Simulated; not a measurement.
**What a change does: single-point calculation on Ir**

System: Ir (P6/mmm, 3 atoms in the cell).
Method of run 1: DFT, revPBE, plane waves (420 eV) with PAW, scalar-relativistic, no spin polarisation.

Text and figures count atoms from 1; the logs count them from 0 in places.

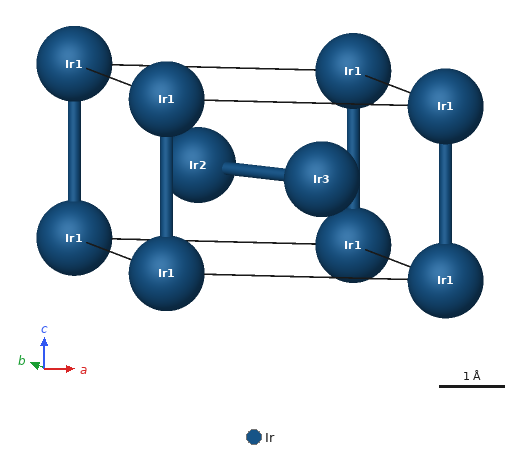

**Figure 1.** The structure as given in the input (ball-and-stick view of the cell of the calculation, seen slightly off an axis; atoms are numbered from 1 in the order of the input).

**Input, run 1**
```yaml
crystal:
  lattice:
    - [4.3919204406, 0.0, 0.0]
    - [-2.1959602203, 3.803514673, 0.0]
    - [0.0, 0.0, 2.7133114428]
  atoms:
    - { symbol: Ir, position: [0.0, 1.0, 0.0] }
    - { symbol: Ir, position: [0.3333333333, 0.6666666667, 0.5] }
    - { symbol: Ir, position: [0.6666666667, 0.3333333333, 0.5] }
hamiltonian:
  xc: revpbe
  pseudopotentials:
    kind: paw
    paw:
      Ir: "pseudopotentials/Ir.paw"
basis:
  ecutwfc: 420
  fft_grid_basis: typed
kpoints:
  mp_grid: { grid: [11, 11, 15], shift: [0, 0, 0] }
magnetization:
  spin_polarized: false
scf:
  occupations: { method: fermi_dirac, width: 0.1 }
output:
  stress: true
  write_density: true
  write_potential: true
  elf: true
  volumetric_format: npy
```

Hardware: 2 threads of an Arm (aarch64) CPU, shared host.

**Output, shortened to warnings, some set-up lines, iterations and results (run 1)**
```
Basis set: ecut = 420 eV, 903 PW (Γ)
Symmetry: 24 space group operations
k-points: 128 of 1815
Initial density: superposition of atomic densities (neutral atoms: chi_scale 0, normalization atom), corrected by the library's trained network
[...]
SCF iter   1: F=—  HF=-35833.734482 eV  |F-HF|=—  |Δ(HF+E_count)|=         —  Δρ=1.04e-2  dr2=5.76e-2  ethr=1.77e-3  ⟨swp⟩=4.9  Hψ=13237  notcnv=0
SCF iter   2: F=—  HF=-35833.739108 eV  |F-HF|=—  |Δ(HF+E_count)|=   4.63e-3  Δρ=7.16e-3  dr2=3.71e-2  ethr=1.13e-4  ⟨swp⟩=1.0  Hψ=4993  notcnv=0
SCF iter   3: F=—  HF=-35833.738558 eV  |F-HF|=—  |Δ(HF+E_count)|=   5.50e-4  Δρ=1.25e-3  dr2=4.57e-4  ethr=7.28e-5  ⟨swp⟩=1.0  Hψ=3968  notcnv=0
SCF iter   4: F=—  HF=-35833.738641 eV  |F-HF|=—  |Δ(HF+E_count)|=   8.26e-5  Δρ=3.43e-4  dr2=4.42e-5  ethr=8.95e-7  ⟨swp⟩=2.0  Hψ=5654  notcnv=0
SCF iter   5: F=—  HF=-35833.738631 eV  |F-HF|=—  |Δ(HF+E_count)|=   9.43e-6  Δρ=3.93e-5  dr2=3.16e-7  ethr=8.66e-8  ⟨swp⟩=2.1  Hψ=5935  notcnv=0
SCF iter   6: F=-35833.738631 eV  HF=-35833.738631 eV  |F-HF|=1.40e-8  |Δ(HF+E_count)|=   1.44e-7  Δρ=1.10e-5  dr2=4.16e-8  ethr=1.96e-10  ⟨swp⟩=8.2  Hψ=24841  notcnv=0
SCF 1 converged in 6 iterations: F = -35833.738631 eV  dr2 = 4.16e-8
SCF converged after 6 iterations
Free energy (F): -35833.738631 eV
Harris-Foulkes:  -35833.738631 eV  (|F-HF|=1.40e-8)
Internal energy: -35833.581361 eV  (E = F + TS)
E sigma→0 (E₀):  -35833.659996 eV
Entropy (-TS):   -0.157270 eV (-52.423 meV/atom)
Fermi energy:    23.816393 eV
--- Per-component energies (eV) ---
  E_band       = -333.105815
  E_kinetic    = 1865.616245
  E_local      = -3445.570424  (includes V_loc(G=0)·N_el)
  E_nonlocal   = 216.924736
  E_hartree    = 1310.618504
  E_xc         = -802.551051
  E_vxc        = -897.531529  (∫ρ·V_xc dr)
  E_paw        = -27698.559860  (= ΣΔE_a)
  E_vpaw       = -693.785107  (= ΣTr[D̂ρ^β])
  E_aug_tail   = 0.000215  (compensation charges beyond the density's cutoff)
  E_ewald      = -7279.990142
  E_core_change = -0.069584  (= ΣΔE_core)
  E_smearing   = -0.157270  (= −TS)
  E_closure    = 0.000000  (closes the sum)
  Σ components = -35833.738631   (vs F -35833.738631, Δ=0.00e0)
--- Stress (GPa, compression-positive) ---
        0.122435       0.000000       0.000000
        0.000000       0.122435       0.000000
        0.000000       0.000000      -0.242726
  P = ⅓ Tr σ = 0.0007 GPa (0.007 kbar)
```

The input of run 2 differs as follows (lines with − go, lines with + come):
```diff
-    - [4.3919204406, 0.0, 0.0]
-    - [-2.1959602203, 3.803514673, 0.0]
-    - [0.0, 0.0, 2.7133114428]
+    - [4.5610041968, 0.0, 0.0]
+    - [-2.2805020984, 3.9499455012, 0.0]
+    - [0.0, 0.0, 2.8177707327]
```

How does run 2 compare with run 1?

With the same functional and potentials, run 2 lies 166.4 meV per atom higher. The pressure goes from 0.00 to −26.13 GPa. The volume per atom goes from 15.11 to 16.92 Å³. The SCF takes 7 iterations against 6. The plane waves at Γ go from 903 to 975.

**Output, shortened to warnings, some set-up lines, iterations and results (run 2)**
```
Basis set: ecut = 420 eV, 975 PW (Γ)
Symmetry: 24 space group operations
k-points: 128 of 1815
Initial density: superposition of atomic densities (neutral atoms: chi_scale 0, normalization atom), corrected by the library's trained network
[...]
SCF iter   1: F=—  HF=-35833.241491 eV  |F-HF|=—  |Δ(HF+E_count)|=         —  Δρ=1.28e-2  dr2=1.51e-1  ethr=1.77e-3  ⟨swp⟩=4.5  Hψ=12815  notcnv=0
SCF iter   2: F=—  HF=-35833.243659 eV  |F-HF|=—  |Δ(HF+E_count)|=   2.17e-3  Δρ=9.45e-3  dr2=9.74e-2  ethr=2.97e-4  ⟨swp⟩=1.0  Hψ=4992  notcnv=0
SCF iter   3: F=—  HF=-35833.239185 eV  |F-HF|=—  |Δ(HF+E_count)|=   4.47e-3  Δρ=1.66e-3  dr2=1.34e-3  ethr=1.91e-4  ⟨swp⟩=1.0  Hψ=3968  notcnv=0
SCF iter   4: F=—  HF=-35833.239360 eV  |F-HF|=—  |Δ(HF+E_count)|=   1.75e-4  Δρ=3.80e-4  dr2=5.90e-5  ethr=2.63e-6  ⟨swp⟩=2.4  Hψ=5353  notcnv=0
SCF iter   5: F=—  HF=-35833.239337 eV  |F-HF|=—  |Δ(HF+E_count)|=   2.25e-5  Δρ=4.82e-5  dr2=5.48e-7  ethr=1.16e-7  ⟨swp⟩=2.2  Hψ=6854  notcnv=0
SCF iter   6: F=—  HF=-35833.239338 eV  |F-HF|=—  |Δ(HF+E_count)|=   1.96e-7  Δρ=1.58e-5  dr2=1.22e-7  ethr=1.96e-10  ⟨swp⟩=8.4  Hψ=25400  notcnv=0
SCF iter   7: F=-35833.239338 eV  HF=-35833.239338 eV  |F-HF|=6.04e-10  |Δ(HF+E_count)|=   1.55e-8  Δρ=2.86e-6  dr2=1.82e-9  ethr=1.96e-10  ⟨swp⟩=7.0  Hψ=21040  notcnv=0
SCF 1 converged in 7 iterations: F = -35833.239338 eV  dr2 = 1.82e-9
SCF converged after 7 iterations
Free energy (F): -35833.239338 eV
Harris-Foulkes:  -35833.239338 eV  (|F-HF|=6.04e-10)
Internal energy: -35833.051714 eV  (E = F + TS)
E sigma→0 (E₀):  -35833.145526 eV
Entropy (-TS):   -0.187624 eV (-62.541 meV/atom)
Fermi energy:    20.558739 eV
--- Per-component energies (eV) ---
  E_band       = -476.502461
  E_kinetic    = 1853.968879
  E_local      = -3832.692510  (includes V_loc(G=0)·N_el)
  E_nonlocal   = 216.615525
  E_hartree    = 1434.443940
  E_xc         = -797.540396
  E_vxc        = -890.608299  (∫ρ·V_xc dr)
  E_paw        = -27697.668552  (= ΣΔE_a)
  E_vpaw       = -692.673574  (= ΣTr[D̂ρ^β])
  E_aug_tail   = 0.000191  (compensation charges beyond the density's cutoff)
  E_ewald      = -7010.109207
  E_core_change = -0.069584  (= ΣΔE_core)
  E_smearing   = -0.187624  (= −TS)
  E_closure    = 0.000000  (closes the sum)
  Σ components = -35833.239338   (vs F -35833.239338, Δ=0.00e0)
--- Stress (GPa, compression-positive) ---
      -26.976447      -0.000000       0.000000
       -0.000000     -26.976447       0.000000
        0.000000       0.000000     -24.439442
  P = ⅓ Tr σ = -26.1308 GPa (-261.308 kbar)
```

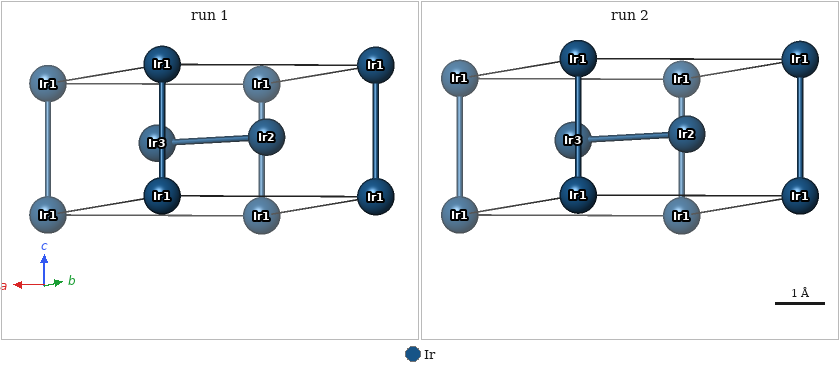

**Figure 2.** The two input geometries at one scale (ball-and-stick view of the cell of the calculation, seen at an oblique angle). The atoms keep their places relative to the cell (all moves are under 0.005 Å). The drawn cell changes as follows: a = b 4.392 → 4.561 Å (+3.8 %), c 2.713 → 2.818 Å (+3.8 %); the volume changes by +12.0 %. Among the contacts that change: Ir1–Ir1 2.713 → 2.818 Å, Ir2–Ir3 2.536 → 2.633 Å.

**The two runs side by side**

| quantity | run 1 | run 2 |
| --- | --- | --- |
| outcome | converged | converged |
| free energy per atom (eV) | −11944.5795 | −11944.4131 |
| energy per atom, smearing taken to zero (eV) | −11944.5533 | −11944.3818 |
| pressure (GPa) | 0.00 | −26.13 |
| volume per atom (Å³) | 15.11 | 16.92 |
| SCF iterations | 6 | 7 |
| irreducible k-points | 128 | 128 |
| plane waves at Γ | 903 | 975 |
| wall time (shared host) | 6.9 s | 8.3 s |

For both runs: Spin–orbit coupling is left out, which matters for Ir. For run 2: The cell is under a tension of 26 GPa at this level, so it is not at its volume of zero pressure.
